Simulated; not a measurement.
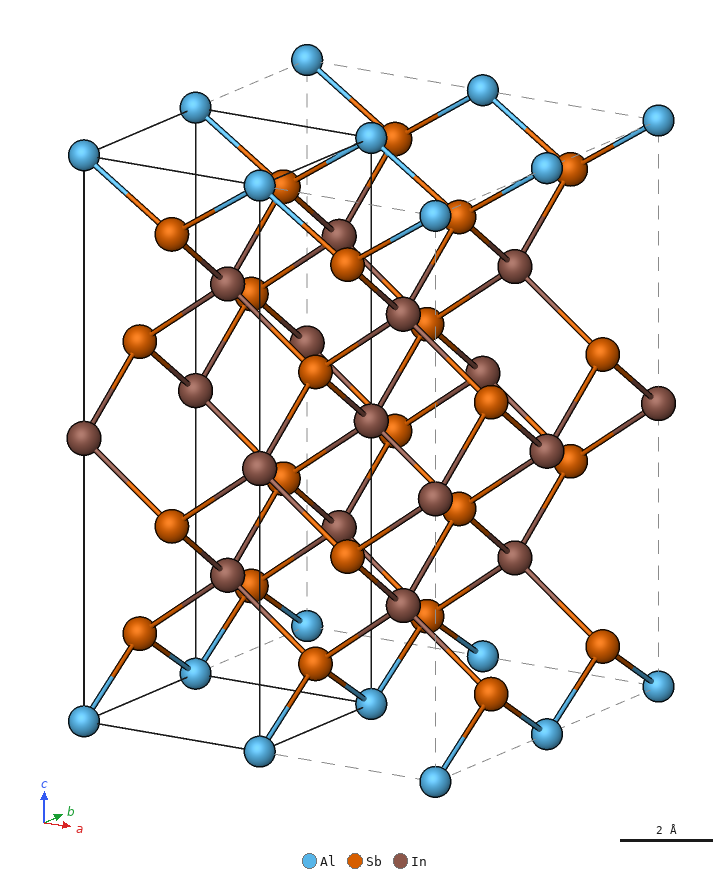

Ball-and-stick drawing of the structure, looking from a general direction. The solid box is one conventional unit cell, and 2×2×1 cells are shown.

AlIn3Sb4, space group P-4m2 (No. 115), a = 4.57 Å, b = 4.57 Å, c = 12.91 Å, α = 90.00°, β = 90.00°, γ = 90.00°.

All computed values are from difference of finished runs, DFT, HSE06, plane waves, PAW. Settings: wavefunction cutoff 420 eV.

**What is the band gap, if any?**

A semiconductor at this level, with a gap of 0.71 eV.

Origin of the cell: a structure type filled with these elements by a generator (whether the compound takes this form wasn't checked). Earlier steps of the study, as a rule a relaxation of our own, may have changed the cell and positions, so they can lie some per cent off the listed ones. It went into a calculation with the program.
